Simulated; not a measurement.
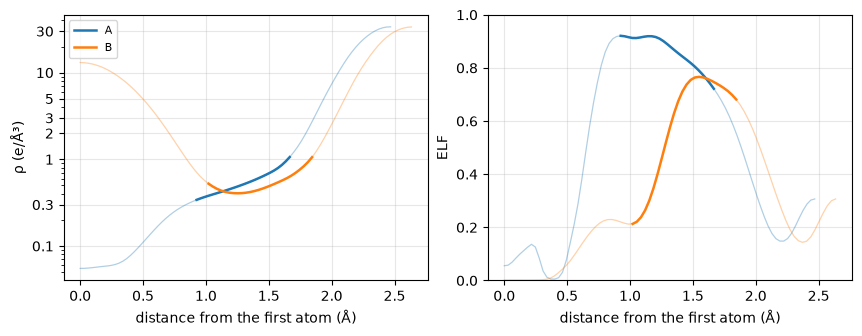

*AlIn3As4. Valence pseudo-density and ELF along straight lines between neighbouring atoms. Thin, pale parts lie inside the atomic spheres.*

Space group I-42m; started from the ordered alloy on zincblende lattice prototype, which need not be the ambient phase.

The calculation used DFT, r2SCAN, plane waves, PAW.

In a PAW calculation such maps are meaningful between the atoms, not at the nuclei.

Input file:

```
crystal:
  lattice:
    - [-2.9984292926, 2.9984292926, 5.9888912507]
    - [2.9984292926, -2.9984292926, 5.9888912507]
    - [2.9984292926, 2.9984292926, -5.9888912507]
  atoms:
    - { symbol: Al, position: [0.0, 0.0, 0.0] }
    - { symbol: As, position: [0.3567165416, 0.3567165416, 0.4740234623] }
    - { symbol: In, position: [0.75, 0.25, 0.5] }
    - { symbol: As, position: [0.1173069207, 0.6432834584, 0.0] }
    - { symbol: In, position: [0.5, 0.5, 0.0] }
    - { symbol: As, position: [0.8826930793, 0.8826930793, 0.5259765377] }
    - { symbol: In, position: [0.25, 0.75, 0.5] }
    - { symbol: As, position: [0.6432834584, 0.1173069207, 0.0] }
kpoints:
  mp_grid: { grid: [6, 6, 6] }
  band_path:
    path:
      - [0.0, 0.0, 0.0]
      - [0.0, 0.0, 0.5]
      - [0.25, 0.25, 0.25]
      - [0.0, 0.5, 0.0]
      - [0.5, 0.5, -0.5]
      - [0.3126664046, 0.6873335954, -0.3126664046]
      - [-0.3126664046, 0.3126664046, 0.3126664046]
      - [-0.1253328093, 0.1253328093, 0.5]
      - [0.5, 0.5, -0.1253328093]
    npoints: 1
hamiltonian:
  xc: r2scan
scf:
  occupations: { method: fixed }
  n_extra_bands: 6
output:
  forces: true
  stress: true
  eigenvalues: true
  write_density: true
  write_potential: true
  elf: true
  volumetric_format: npy
```

Launched as:

```sh
dft run input.yaml --threads 4 --pin off --max-ram 6451MiB --backend cpu --events-out ev --progress --plain --runs-dir out
```

Below, planes, directions and counts refer to the conventional cell (a = 6.00 Å, b = 6.00 Å, c = 11.98 Å, α = 90.00°, β = 90.00°, γ = 90.00°).

Which curve belongs to which contact (Al–As and In–As)? The first atom named is at distance zero.

Curve A: Al–As (2.47 Å): ρ is about 0.48 e/Å³ halfway; the ELF is about 0.90 at the midpoint. Curve B: In–As (2.64 Å): ρ is about 0.41 e/Å³ halfway; the ELF peaks at about 0.75 between the atoms: a covalent bond.

The r2SCAN single point behind this (8 atoms in its input) needed 8.8 s of wall time on 4 threads of AMD EPYC 9R45 (Zen 5), with a peak memory of 1.3 GiB. The host was shared, and the program was a development build.
